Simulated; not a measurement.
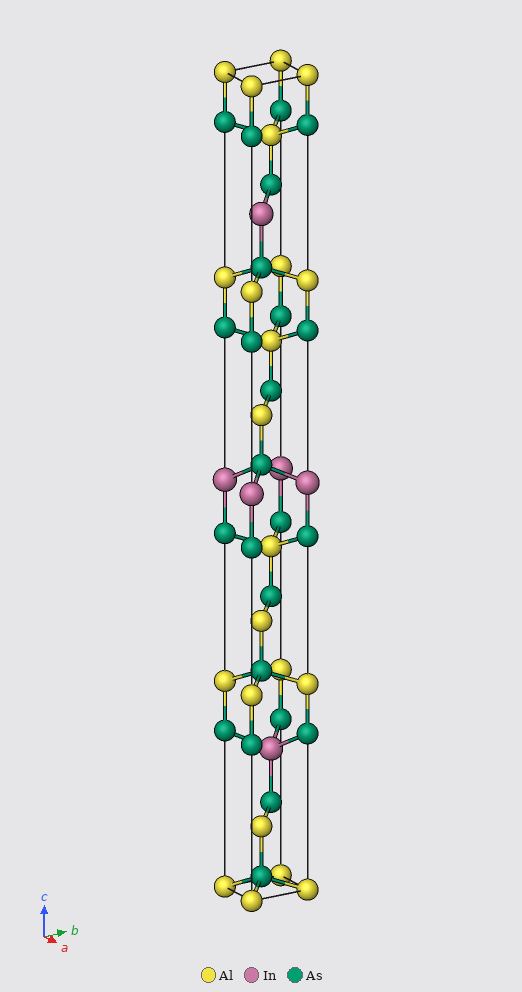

A ball-and-stick rendering, viewed slightly off an axis. One conventional unit cell is outlined, and atoms on its boundary appear in each equivalent place.

Al₃InAs₄, space group R3m (No. 160), a = 4.088 Å, b = 4.088 Å, c = 40.122 Å, α = 90.00°, β = 90.00°, γ = 120.00°. The initial geometry was a structure type filled with these elements by a generator (whether the compound takes this form wasn't checked). Earlier steps of the study may have refined or changed the cell and positions. A calculation with the program used it as input.

This one geometry was computed with an electronic-structure code (DFT, plane waves, PAW) at five levels of theory: PBE with spin-orbit coupling, HSE06, r2SCAN, PBE0 and PBE. It was relaxed beforehand with r2SCAN.

Question: Which level gives the highest pressure at this volume, and what does that say about its equilibrium volume?

Answer: Highest: PBE with spin-orbit coupling (1.9 GPa) and PBE (1.9 GPa), which points to the largest equilibrium volume. Lowest, with the smallest volume: HSE06 (0.2 GPa), r2SCAN (0.0 GPa) and PBE0 (0.1 GPa). Levels within 0.5 GPa of each other can't be told apart.

Question: How does the band gap change with the level of theory?

Answer: PBE with spin-orbit coupling: a gap of 0.86 eV, direct; PBE: a gap of 0.97 eV, direct; r2SCAN: a gap of 1.41 eV, indirect; HSE06: a gap of 1.69 eV, indirect; PBE0: a gap of 2.36 eV, indirect.

Question: Collect the results in a table.

Answer:
| level | cutoff (eV) | k-mesh of the run's cell | gap (eV) | pressure (GPa) |
| --- | --- | --- | --- | --- |
| PBE with spin-orbit coupling | 420 | 8×8×8 | 0.86 | 1.9 |
| HSE06 | 420 | 4×4×4 | 1.69 | 0.2 |
| r2SCAN | 500 | 8×8×8 | 1.41 | 0.0 |
| PBE0 | 420 | 4×4×4 | 2.36 | 0.1 |
| PBE | 420 | 8×8×8 | 0.97 | 1.9 |

Gaps are taken on the k-mesh, the band path or extra points of each run.

Timing: 5 timed runs behind this (inputs of 8 atoms) needed 27 s to 1.9 min of wall time each (median 56 s), on 2 threads of AMD EPYC 7R13 (Zen 3), plus one NVIDIA H100 GPU for 3 of the runs. Of these: PBE band structure, 30 s on 2 threads; r2SCAN single point, 56 s on 2 threads; PBE0 single point, 70 s on one NVIDIA H100 GPU, with 2 threads; HSE06 single point, 1.9 min on one NVIDIA H100 GPU, with 2 threads. This isn't a like-for-like benchmark. The hosts were shared, so the times are rough. The program was a development build.
